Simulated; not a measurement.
SiO2

```cif
data_structure
_symmetry_space_group_name_H-M 'P 1'
_symmetry_Int_Tables_number 1
_cell_length_a 2.6871
_cell_length_b 2.6871
_cell_length_c 37.2232
_cell_angle_alpha 90.000
_cell_angle_beta 90.000
_cell_angle_gamma 120.000
_cell_volume 232.77
loop_
_atom_site_label
_atom_site_type_symbol
_atom_site_fract_x
_atom_site_fract_y
_atom_site_fract_z
_atom_site_occupancy
Si1 Si 0.50000 0.50000 0.21587 1
Si2 Si 0.50000 0.50000 0.34829 1
O1 O 0.16667 0.83333 0.24050 1
O2 O 0.83333 0.16667 0.19122 1
O3 O 0.83333 0.16667 0.37295 1
O4 O 0.16667 0.83333 0.32367 1
```

A structure generated by program, which may or may not match a known phase.

These are results of DFT PBE+D3(BJ), scalar-relativistic, plane waves, PAW, not measurements.

> Predict the valence pseudo-density and electron localisation function between the atoms.

Si–O (1.80 Å): ρ at the midpoint is about 0.9 e/Å³; the ELF peaks at about 0.85 between the atoms.

> Does the calculation give a band gap?

It is gapped, with a Kohn–Sham gap of 6.5 eV at the computed k-points (the band edges may lie off the mesh, which would make the gap smaller).

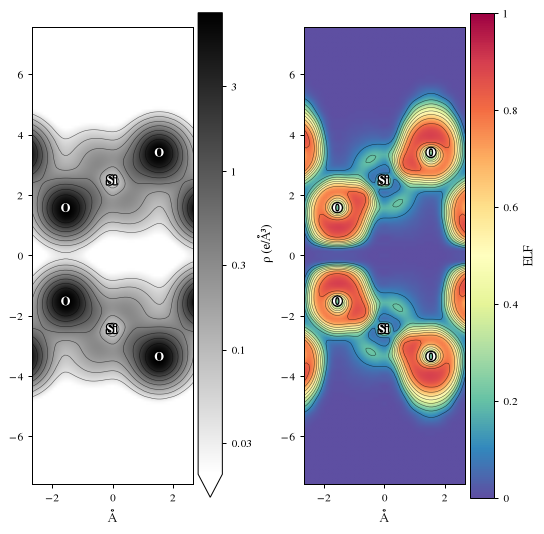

Computed valence pseudo-density and electron localisation function on the (110) plane of the calculation cell, a cut from vacuum to vacuum, in this order. 

The density is the valence pseudo-density of a PAW calculation; it isn't the true density close to the nuclei.

The PBE+D3(BJ) cell relaxation behind this (6 atoms in its input) took 83 s of wall time on one thread of Intel Xeon 6975P-C (Granite Rapids), with a peak memory of 0.57 GiB. Command: `dft run input.yaml --threads 1 --pin off --max-ram 2560MiB --backend cpu --events-out ev --progress --plain --runs-dir out`. The host was shared with other jobs. The program was a development build.
